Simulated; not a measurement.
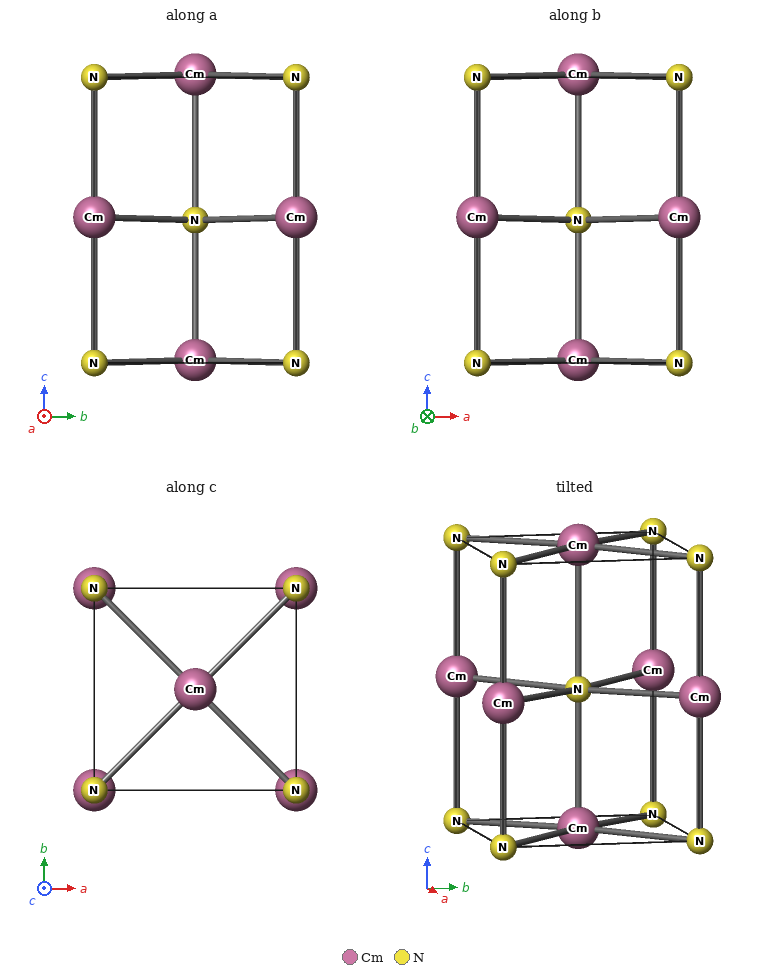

A ball-and-stick rendering, viewed along the a axis, along the b axis, along the c axis and slightly off an axis. Thin lines show the conventional unit cell, with boundary atoms drawn in all their periodic places.

Lattice parameters: a = 3.4950 Å, b = 3.4950 Å, c = 4.9427 Å, α = 90.000°, β = 90.000°, γ = 90.000°.

Q: Write down what is shown as a CIF with its space group and independent sites, with free fractional coordinates to two decimals.

A:
```cif
data_structure
_symmetry_space_group_name_H-M 'I 4 m m'
_symmetry_Int_Tables_number 107
_cell_length_a 3.4950
_cell_length_b 3.4950
_cell_length_c 4.9427
_cell_angle_alpha 90.000
_cell_angle_beta 90.000
_cell_angle_gamma 90.000
_cell_volume 60.38
loop_
_atom_site_label
_atom_site_type_symbol
_atom_site_symmetry_multiplicity
_atom_site_Wyckoff_symbol
_atom_site_fract_x
_atom_site_fract_y
_atom_site_fract_z
_atom_site_occupancy
Cm1 Cm 2 a 0.50 0.50 0.01 1
N1 N 2 a 0.00 0.00 0.00 1
```

Provenance: a structure type filled with these elements by a generator (whether the compound takes this form wasn't checked). The cell was then strained or its atoms displaced on purpose. The program was used for an electronic-structure calculation on it.

Run time: the PBEsol single point behind this (2 atoms in its input) took 4.1 s on 4 threads (processor not recorded). The program was a development build.
